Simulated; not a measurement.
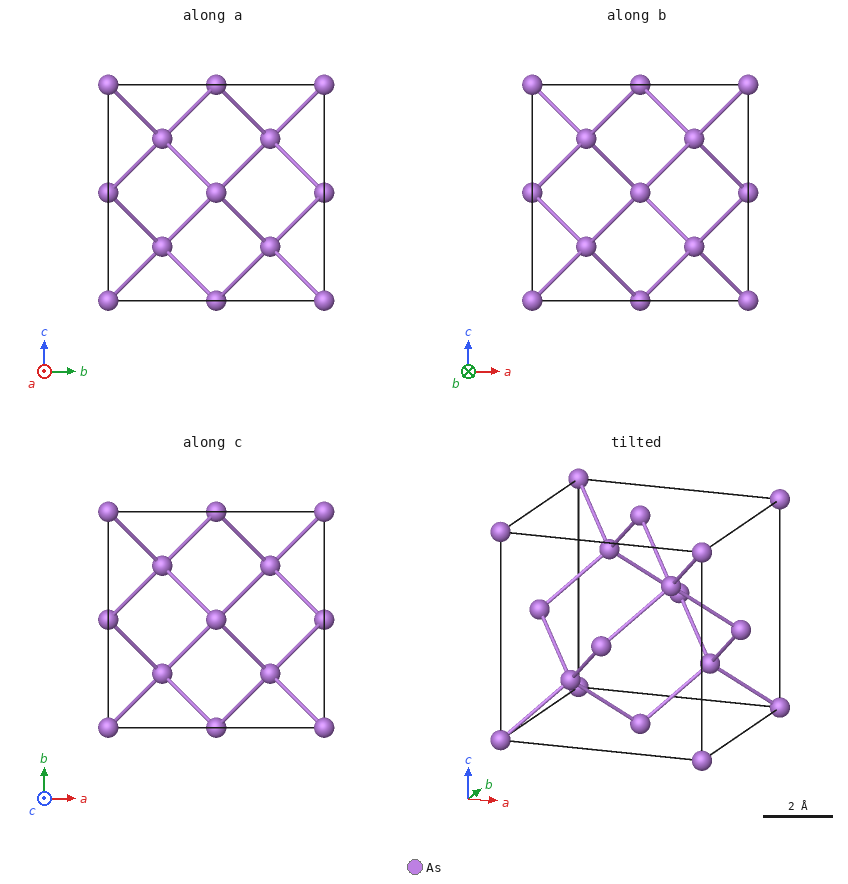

Structure drawing (ball-and-stick), viewed along the a axis, along the b axis, along the c axis and slightly off an axis. The parallelepiped is the conventional unit cell.

Lattice parameters: a = 6.3443 Å, b = 6.3443 Å, c = 6.3443 Å, α = 90.000°, β = 90.000°, γ = 90.000°.

Record the structure as a CIF with its space group and independent sites.

```cif
data_structure
_symmetry_space_group_name_H-M 'F d -3 m :1'
_symmetry_Int_Tables_number 227
_cell_length_a 6.3443
_cell_length_b 6.3443
_cell_length_c 6.3443
_cell_angle_alpha 90.000
_cell_angle_beta 90.000
_cell_angle_gamma 90.000
_cell_volume 255.36
loop_
_atom_site_label
_atom_site_type_symbol
_atom_site_symmetry_multiplicity
_atom_site_Wyckoff_symbol
_atom_site_fract_x
_atom_site_fract_y
_atom_site_fract_z
_atom_site_occupancy
As1 As 8 a 0.2500 0.7500 0.7500 1
```

The structure comes from a structure type filled with this element by a generator (whether the element takes this form wasn't checked). Earlier steps of the study may have refined or changed the cell and positions. A calculation with the program used it as input.

Run time: the RPBE equation of state behind this (2 atoms in its input) took 2.9 s of wall time on 2 threads (processor not recorded). The program was a development build.
